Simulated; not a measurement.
TiAs

Input

```
crystal:
  lattice:
    - [0.0, 2.88157, 2.88157]
    - [2.88157, 0.0, 2.88157]
    - [2.88157, 2.88157, 0.0]
  atoms:
    - { symbol: Ti, position: [0.0, 0.0, 0.0] }
    - { symbol: As, position: [0.75, 0.75, 0.75] }
hamiltonian:
  xc: r2scan
  pseudopotentials: { kind: paw }
  dispersion: d3bj
kpoints:
  mp_grid: { grid: [8, 8, 8] }
scf:
  occupations: { method: fermi_dirac, width: 0.05 }
output:
  forces: true
  stress: true
  eigenvalues: true
  write_density: true
  write_potential: true
  elf: true
  volumetric_format: npy
relax:
  f_tol: 0.01
  max_steps: 40
  cell: { stress_tol: 0.05 }
```

Launched as:

```sh
dft run input.yaml --threads 2 --pin off --max-ram 5632MiB --backend cpu --events-out ev --progress --plain --runs-dir out
```

Below, planes, directions and counts refer to the conventional cell (a = 5.71 Å, b = 5.71 Å, c = 5.71 Å, α = 90.00°, β = 90.00°, γ = 90.00°).

The fields are those of the run's last geometry, not of the input's.

Space group F-43m; a generated structure, not necessarily the stable one.

Level of theory: Kohn-Sham DFT of a periodic cell, r2SCAN with D3(BJ), built-in PAW.

> Predict the valence pseudo-density and electron localisation function between the atoms.

Ti–As (2.47 Å): ρ is about 0.48 e/Å³ halfway; the ELF is about 0.60 at the midpoint.

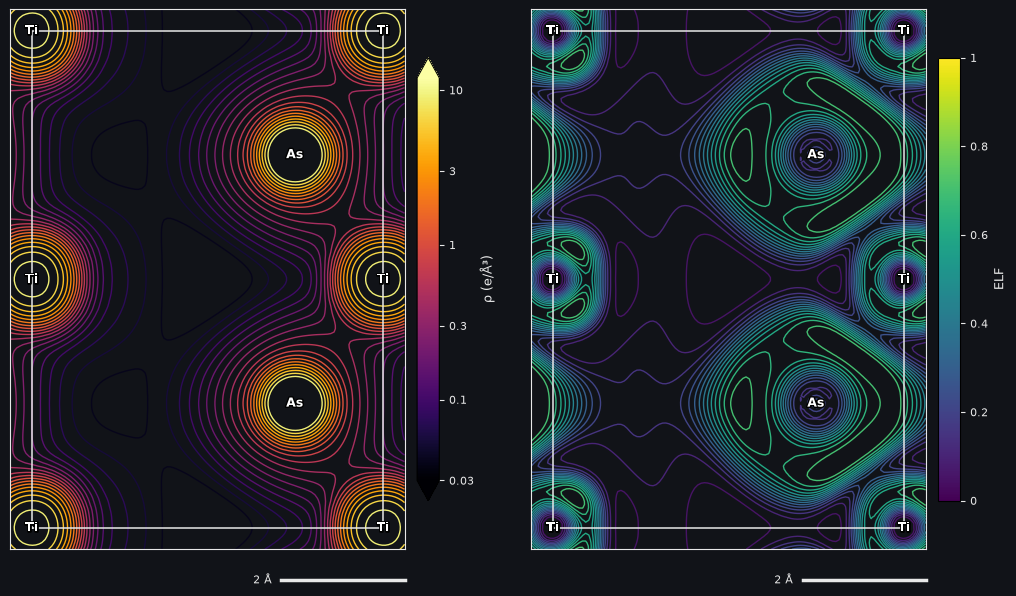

Computed valence pseudo-density and electron localisation function on the (101) plane of the conventional cell, in this order. 

Core electrons are frozen (PAW), and the valence fields are smoothed inside the atomic spheres.

Time and hardware: the r2SCAN+D3(BJ) cell relaxation behind this (2 atoms in its input) took 17 s of wall time on 2 threads of Arm Neoverse V1, with a peak memory of 0.47 GiB. The host was shared, and the program was a development build.
